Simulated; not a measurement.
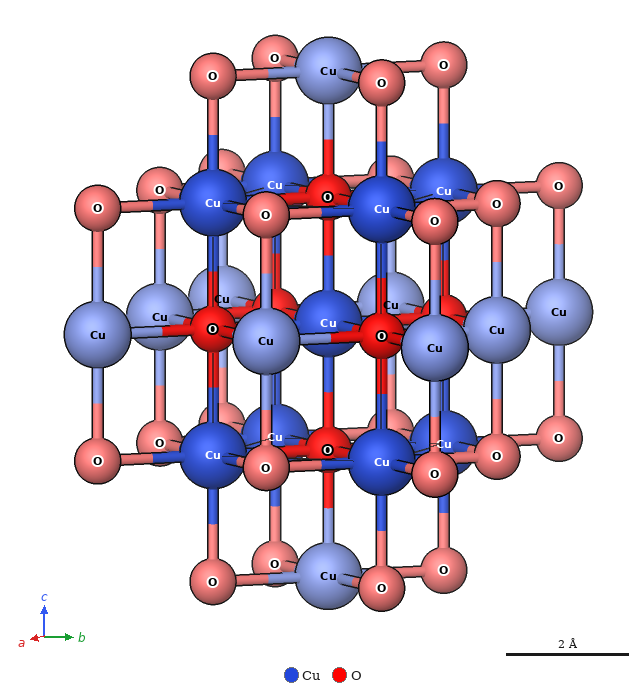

Crystal structure, ball-and-stick style, seen slightly off an axis. The frame is the simulation cell; atoms at its boundary are shown with their periodic copies. The first bonded neighbours in the surrounding cells are also shown, in fainter colours.

```yaml
crystal:
  lattice:
    - [2.09326, 2.09326, 0.00000]
    - [-2.09326, 2.09326, 0.00000]
    - [0.00000, 0.00000, 4.18651]
  atoms:
    - { symbol: Cu, position: [0.00000, 0.00000, 0.00000] }
    - { symbol: Cu, position: [0.50000, 0.50000, 0.50000] }
    - { symbol: O, position: [0.00000, 0.00000, 0.50000] }
    - { symbol: O, position: [0.50000, 0.50000, 0.00000] }
```

Run with DFT, PAW plane waves, PBE+U and these settings: plane-wave cutoff 420 eV, a 7×7×5 grid in reciprocal space, Gaussian smearing of 0.034 eV, U_eff = 2.74 eV on Cu d, collinear spins.

Q: What net charge does each kind of atom have (Bader)?

A: Cu +1.03 e; O -1.03 e.

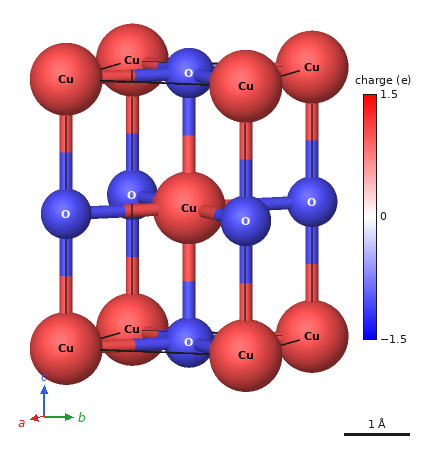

The atoms coloured by those charges.

Shown is a generated cell, made by putting these elements into a known structure type (the compound may or may not exist in this form), as it stood before any relaxation. It was the input of a calculation with the program.

At this level of theory the cell isn't at rest (compressed, at 9 GPa), so its distances can differ from those at equilibrium, the more so the softer the solid.

Timing: the run behind this (4 atoms in its input) took 36 s of wall time on one thread (processor not recorded). The program was a development build.
